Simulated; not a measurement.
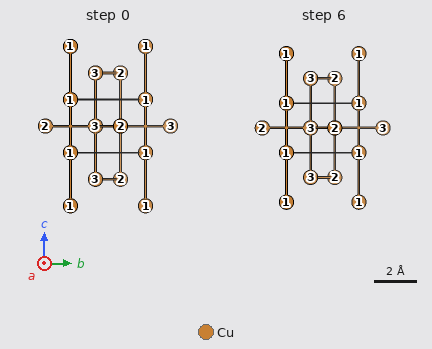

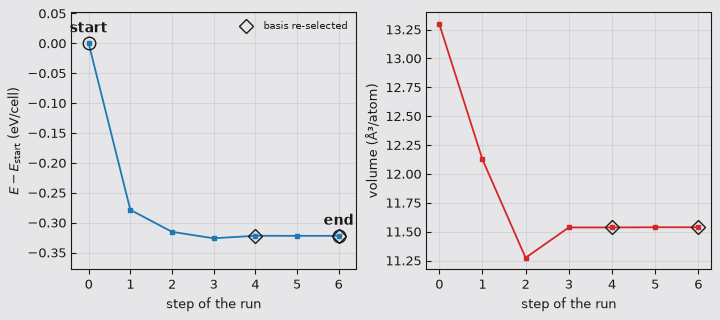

First and last geometry of a relaxation of solid Cu (built on the omega_191 type) (coarse preliminary run), with the history of the run. A ball-and-stick model of the cell of the calculation, seen along the a axis.

Case: omega type (P6/mmm, No. 191).

Method: DFT PBEsol, scalar-relativistic, plane waves, PAW.

The input:
```yaml
crystal:
  lattice:
    - [4.2199435286, 0.0, 0.0]
    - [-2.1099717643, 3.6545782983, 0.0]
    - [0.0, 0.0, 2.5870088588]
  atoms:
    - { symbol: Cu, position: [0.0, 0.0, 0.0] }
    - { symbol: Cu, position: [0.3333333333, 0.6666666667, 0.5] }
    - { symbol: Cu, position: [0.6666666667, 0.3333333333, 0.5] }
basis:
  ecutwfc: 420
kpoints:
  mp_grid: { grid: [6, 6, 6] }
hamiltonian:
  xc: pbesol
scf:
  occupations: { method: gaussian, width: 0.1 }
  lower_state_search: "off"
output:
  forces: true
  stress: true
  eigenvalues: true
relax:
  adjacent_minimum: "off"
  f_tol: 0.04
  max_steps: 70
  cell: { stress_tol: 0.4 }
```

> What do the curves and the structures tell?

It converged. Over 4 accepted moves (6 points after the start) the energy falls by 0.322 eV per cell of the calculation. All forces vanish by symmetry, so only the cell relaxes. Pressure: −15.89 GPa at the start and −0.02 GPa at the end. The SCF was repeated twice at an unchanged geometry on a basis and grid sized afresh for the cell, which shifted the energy by 4.2 meV per cell of the calculation at most. The atoms keep their places relative to the cell (all moves are under 0.005 Å). Cell: a = b 4.220 → 4.073 Å (−3.5 %), c 2.587 → 2.410 Å (−6.8 %). Volume −13.2 %. Some distances before and after: Cu1–Cu1 2.587 → 2.410 Å, Cu2–Cu3 2.436 → 2.351 Å. The space group stays P6/mmm (No. 191).

```
step  E − E(0), meV/atom  pressure, GPa  volume, Å³/atom                      note
   0                0.00         -15.89           13.299                          
   1              -92.82          -7.16           12.126                          
   2             -105.06           3.98           11.274                          
   3             -108.67          -0.02           11.537                          
   4             -107.27           0.02           11.537  same geometry, new basis
   5             -107.30          -0.02           11.539                          
   6             -107.31          -0.02           11.539  same geometry, new basis
```

Limits of the set-up: the k-point mesh may be coarse for a cell with partly filled bands.

Time and hardware: the PBEsol cell relaxation behind this (3 atoms in its input) needed 18 s of wall time on one thread (processor not recorded). The program was a development build.
